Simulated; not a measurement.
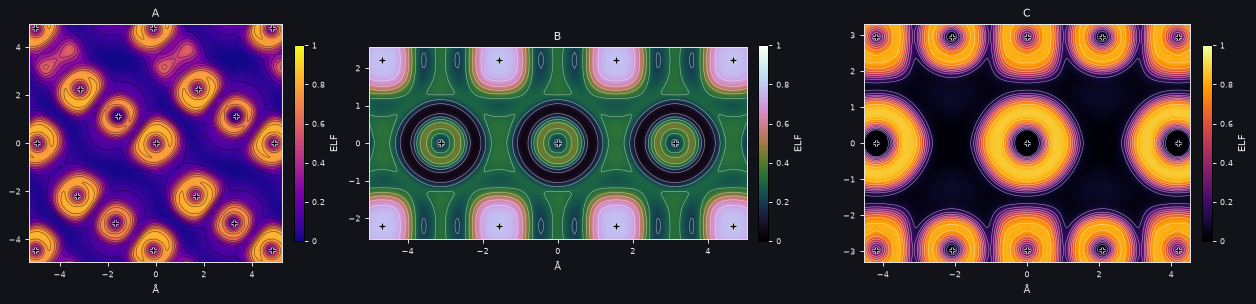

The ELF of 3 systems, each on a plane through atoms (crosses mark nuclei in the plane).

These are results of an electronic-structure code, DFT PBE, scalar-relativistic, plane waves, PAW, not measurements.

System 1: MgRh, the (011̄) plane of the conventional cell. Space group Pm-3m; a generated structure, not necessarily the stable one; computed without spin polarisation.

```cif
data_structure
_symmetry_space_group_name_H-M 'P 1'
_symmetry_Int_Tables_number 1
_cell_length_a 3.1219
_cell_length_b 3.1219
_cell_length_c 3.1219
_cell_angle_alpha 90.000
_cell_angle_beta 90.000
_cell_angle_gamma 90.000
_cell_volume 30.43
loop_
_atom_site_label
_atom_site_type_symbol
_atom_site_fract_x
_atom_site_fract_y
_atom_site_fract_z
_atom_site_occupancy
Mg1 Mg 0.50000 0.50000 0.50000 1
Rh1 Rh 0.00000 0.00000 0.00000 1
```

System 2: WO₂, the (101) plane of the conventional cell. Space group P2₁/c; a generated structure, not necessarily the stable one; changed on purpose from its base cell (volume × 0.91, shape and atoms relaxed); computed pressure about 25 GPa in this cell.

System 3: BaZrO₃, the (110) plane of the conventional cell. Space group Pm-3m; a generated structure, not necessarily the stable one; changed on purpose from its base cell (volume × 0.97); computed pressure about 5 GPa in this cell.

Question: Which map belongs to which system?

Answer: Panel A is system 2, WO₂: the plane holds W and O. W–O (1.94 Å): the ELF peaks at about 0.85 in the valence shell of O, 0.6 Å from its nucleus, and drops to about 0.20 between the two atoms. Panel B is system 1, MgRh: the plane holds Mg and Rh. Mg–Rh (2.70 Å): the ELF is about 0.30 at the midpoint (no localised pair shows between them). Panel C is system 3, BaZrO₃: the plane holds Ba, Zr and O. Zr–O (2.09 Å): the ELF peaks at about 0.85 in the valence shell of O, 0.6 Å from its nucleus, and drops to about 0.20 between the two atoms: no shared electron pair shows on this line.

Wall times: PBE single point (2 runs, 2 to 5 atoms), 3 to 12 s each on one thread of Intel Xeon at 2.7 GHz; PBE fixed-volume relaxation (12 atoms), 3.4 min on one thread of Intel Xeon 6975P-C (Granite Rapids). Launch command: `dft run input.yaml --threads 1 --pin off --max-ram 2560MiB --backend cpu --events-out ev --progress --plain --runs-dir out`. The times give a sense of scale, and aren't a controlled comparison. The hosts were shared with other jobs. The program was a development build.
